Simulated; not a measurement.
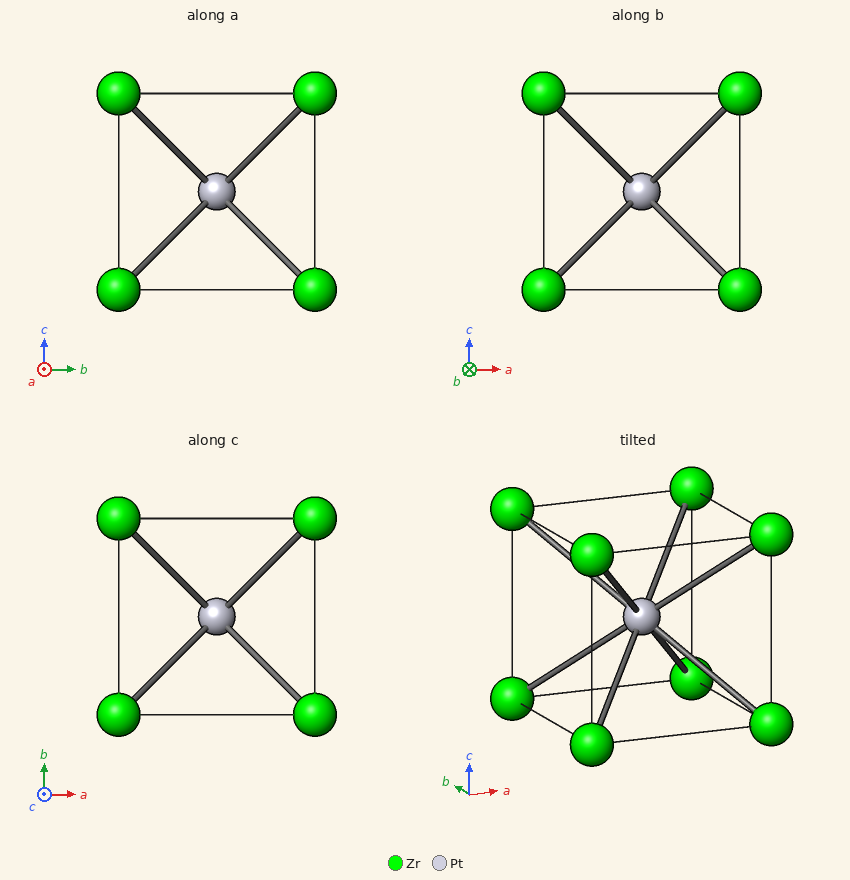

The crystal in a ball-and-stick representation, seen along the a axis, along the b axis, along the c axis and slightly off an axis. The conventional unit cell is outlined; an atom on or near a face, edge or corner is repeated at each equivalent position.

Lattice parameters: a = 3.3143 Å, b = 3.3143 Å, c = 3.3143 Å, α = 90.000°, β = 90.000°, γ = 90.000°.

Record the structure as a CIF with its space group and independent sites.

Answer.
```cif
data_structure
_symmetry_space_group_name_H-M 'P m -3 m'
_symmetry_Int_Tables_number 221
_cell_length_a 3.3143
_cell_length_b 3.3143
_cell_length_c 3.3143
_cell_angle_alpha 90.000
_cell_angle_beta 90.000
_cell_angle_gamma 90.000
_cell_volume 36.41
loop_
_atom_site_label
_atom_site_type_symbol
_atom_site_symmetry_multiplicity
_atom_site_Wyckoff_symbol
_atom_site_fract_x
_atom_site_fract_y
_atom_site_fract_z
_atom_site_occupancy
Zr1 Zr 1 a 0.0000 0.0000 0.0000 1
Pt1 Pt 1 b 0.5000 0.5000 0.5000 1
```

The structure comes from a structure type known for this compound. Earlier steps of the study may have refined or changed the cell and positions. It was set up as input for a calculation with the program.

Time and hardware: the PBEsol phonon run behind this lasted 17 s of wall time on 8 threads of Intel Xeon Platinum 8375C (Ice Lake), with a peak memory of 2.4 GiB. Launch command: `dft run input.yaml --threads 8 --pin off --max-ram 15360MiB --backend cpu --events-out ev --progress --plain --runs-dir out`. The host was shared, and the program was a development build.
